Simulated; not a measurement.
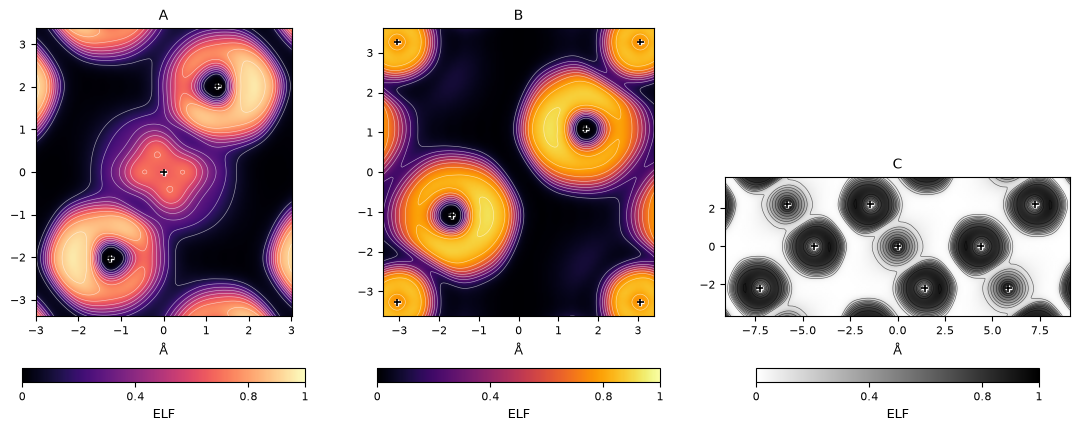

The ELF of 3 systems, each on a plane through atoms (crosses mark nuclei in the plane).

Method: DFT, PBE, plane waves, PAW.

System 1: PtS$_{2}$, the (110) plane of the conventional cell. Space group P-3m1; started from the 1T (CdI2) bulk prototype, which need not be the ambient phase; changed on purpose from its base cell (epitaxial xy strain -1.5%); computed pressure about 6 GPa in this cell.

System 2: HfS$_{2}$, the (110) plane of the conventional cell. Space group P-3m1; started from the 1T (CdI2) bulk prototype, which need not be the ambient phase; changed on purpose from its base cell (hydrostatic strain +4.0%); computed pressure about −2 GPa in this cell.

```
Hf S
1.0
     3.77551    0.00000    0.00000
    -1.88775    3.26969    0.00000
     0.00000    0.00000    6.11349
Hf S
1 2
Direct
  0.00000 0.00000 0.00000
  0.33333 0.66667 0.22536
  0.66667 0.33333 0.77464
```

System 3: CdCl$_{2}$, the (110) plane of the conventional cell. Space group R-3m; started from the CdCl2 (3R octahedral) bulk prototype, which need not be the ambient phase; computed pressure about 3 GPa in this cell.

> Which map belongs to which system?

Panel A is system 1, PtS$_{2}$: the plane holds Pt and S. Pt–S (2.38 Å): the ELF peaks at about 0.90 in the valence shell of S, 0.8 Å from its nucleus, and is about 0.45 at the midpoint. Panel B is system 2, HfS$_{2}$: the plane holds Hf and S. Hf–S (2.58 Å): the ELF peaks at about 0.85 in the valence shell of S, 0.8 Å from its nucleus, and is about 0.40 at the midpoint. Panel C is system 3, CdCl$_{2}$: the plane holds Cd and Cl. Cd–Cl (2.64 Å): the ELF peaks at about 0.85 in the valence shell of Cl, 0.8 Å from its nucleus, and drops to about 0.10 between the two atoms: no localised pair shows between them.

Wall times with 3 atoms in the input: PBE single point (2 runs), 4.7 to 5.1 s each on 4 threads; PBE band structure, 12 s on 2 threads. They ran on Intel Xeon at 2.5 GHz (Skylake/Cascade Lake). Launch command of the longest: `dft run input.yaml --threads 2 --pin off --max-ram 2211MiB --backend cpu --events-out ev --progress --plain --runs-dir out`. Each time covers all that its run computed. The hosts were shared with other jobs. The program was a development build.
